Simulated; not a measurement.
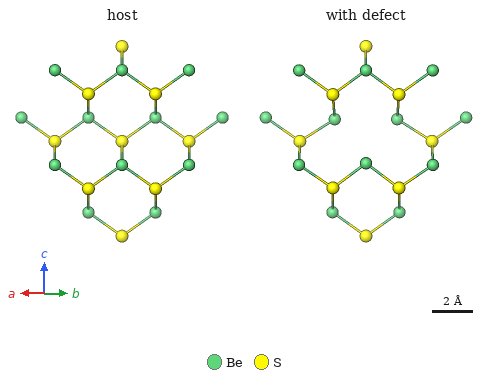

Left: perfect BeS. Right: the same region with one point defect, after relaxing the atoms in a supercell of 64 sites. The picture is a ball-and-stick view of the atoms within 5.4 Å of one point, in a slice 5.0 Å thick across the line of sight, seen along [110].

Method: DFT, PBEsol, PAW, plane waves. Settings: plane-wave cutoff 420 eV; k-point mesh 1 × 1 × 1; mesh shifted by (0.25, 0.25, 0.25); no spin polarisation. Fermi-Dirac smearing of 0.01 eV. The axes drawn are those of the host's conventional cell.

Which defect is it?

A sulfur atom is taken out (a vacancy).

The charge state of the cell is 0.

How does the lattice respond?

Around the empty S site the host had 4 Be at 2.09 Å; after relaxation the nearest atoms are 4 Be at 1.93 to 1.95 Å. Of the host's atoms, a beryllium atom moves furthest from its site, by 0.16 Å.

Timing: a run of the PBEsol relaxation behind this (63 atoms in its input) needed 2.3 s of wall time on one NVIDIA GB200 GPU, with 8 threads of Arm Neoverse V2. The machine was shared, so the time is rough. The program was a development build.
